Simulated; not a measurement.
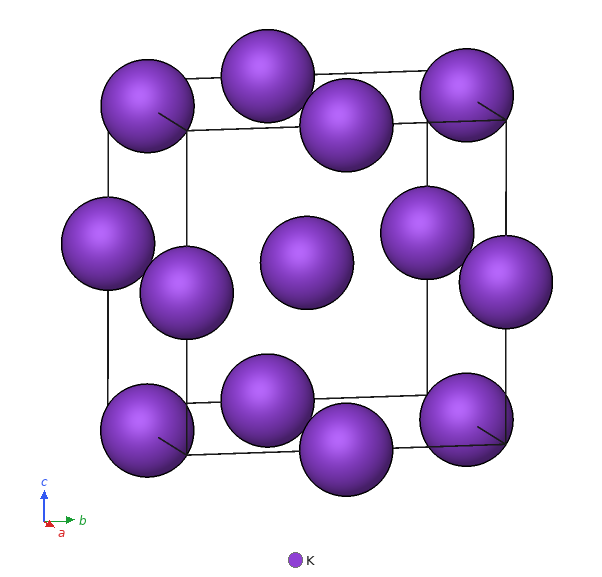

We look at a spheres-only model of the crystal slightly off an axis. Thin lines show the drawn cell (a repeat of the simulation cell), with boundary atoms drawn in all their periodic places.

K, a = 6.664 Å, b = 6.664 Å, c = 6.664 Å, α = 90.21°, β = 89.79°, γ = 89.79°. Strictly the space group is R-3m (No. 166, within 0.01 Å). It is a distorted form of a face-centred cubic structure, space group Fm-3m (No. 225) within 0.25 Å: face-centred cubic (Cu type). Starting structure: a structure type filled with this element by a generator (whether the element takes this form wasn't checked). Earlier steps of the study may have refined or changed the cell and positions. It went into a calculation with the program.

This one geometry was computed with an electronic-structure code (DFT, plane waves, PAW) at three levels of theory: r2SCAN, PBE and LDA.

Q: How does the band gap change with the level of theory?

A: All levels give a metal.

Q: Collect the results in a table.

A:
| level | cutoff (eV) | k-mesh of the run's cell | gap (eV) | pressure (GPa) |
| --- | --- | --- | --- | --- |
| r2SCAN | 500 | 12×12×12 | metal | 0.1 |
| PBE | 420 | 12×12×12 | metal | 0.0 |
| LDA | 420 | 12×12×12 | metal | -0.5 |

Gaps are taken on the k-mesh, the band path or extra points of each run.

Wall times: LDA single point, 37 s; PBE single point, 38 s; r2SCAN single point, 87 s. They ran on one thread of Arm Neoverse N1. Launch command: `dft run input.yaml --threads 1 --pin off --max-ram 2560MiB --backend cpu --events-out ev --progress --plain --runs-dir out`. Each time covers all that its run computed. The hosts were shared with other jobs. The program was a development build.
